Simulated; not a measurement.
AlNi$_{3}$, 64 atoms, a = 6.84 Å, b = 10.15 Å, c = 10.11 Å, α = 89.99°, β = 90.00°, γ = 89.99°.

Space group Fmm2 (the run itself found P1); a generated structure, not necessarily the stable one; spin-polarised.

Method: DFT PBEsol, scalar-relativistic, plane waves, PAW.

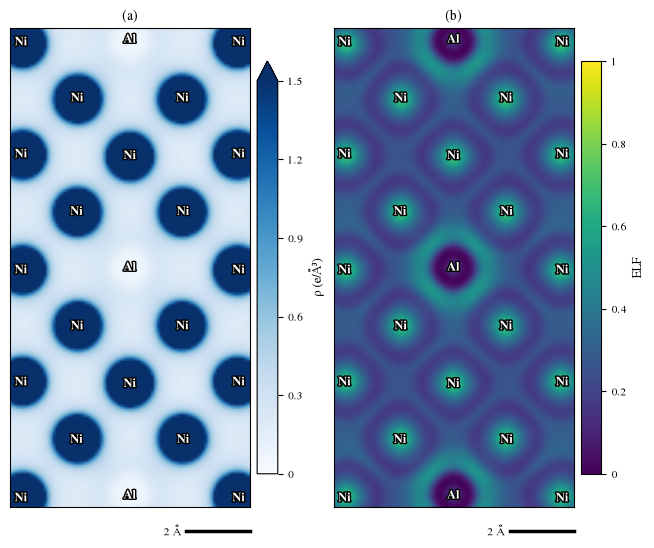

AlNi$_{3}$. (a) valence pseudo-density; (b) electron localisation function on the (011) plane of the conventional cell.

The density is the valence pseudo-density of a PAW calculation; it isn't the true density close to the nuclei.

**What does the map show?**

The section cuts through Al and Ni sites.
Al–Ni (2.42 Å): the density is about 0.34 e/Å³ at the midpoint; the ELF is about 0.40 at the midpoint.
Ni–Ni (2.42 Å): the density is about 0.37 e/Å³ at the midpoint; the ELF is about 0.25 at the midpoint (no localised pair shows between them).
Al–Ni (2.48 Å): ρ at the midpoint is about 0.32 e/Å³; the ELF is about 0.40 at the midpoint.
Ni–Ni (2.46 Å): ρ is about 0.35 e/Å³ halfway; the ELF is about 0.25 at the midpoint: no shared electron pair shows on this line.
Ni–Ni (2.49 Å): ρ is about 0.33 e/Å³ halfway; the ELF is about 0.25 at the midpoint (no localised pair shows between them).
Between the atoms the lowest density in this plane is 0.16 e/Å³.
The features right at Ni lie inside the PAW spheres, where the map follows smoothed inner orbitals and isn't to be read closely.

**Does the calculation make it a metal, or give it a gap?**

It is gapless in this calculation (a metal or semimetal).

Time and hardware: the PBEsol single point behind this (16 atoms in its input) took 27 min of wall time on 4 threads of Intel Xeon at 2.5 GHz (Skylake/Cascade Lake), with a peak memory of 4.8 GiB. The command was `dft run input.yaml --threads 4 --pin off --max-ram 9216MiB --backend cpu --events-out ev --progress --plain --runs-dir out`. The host was shared, and the program was a development build.
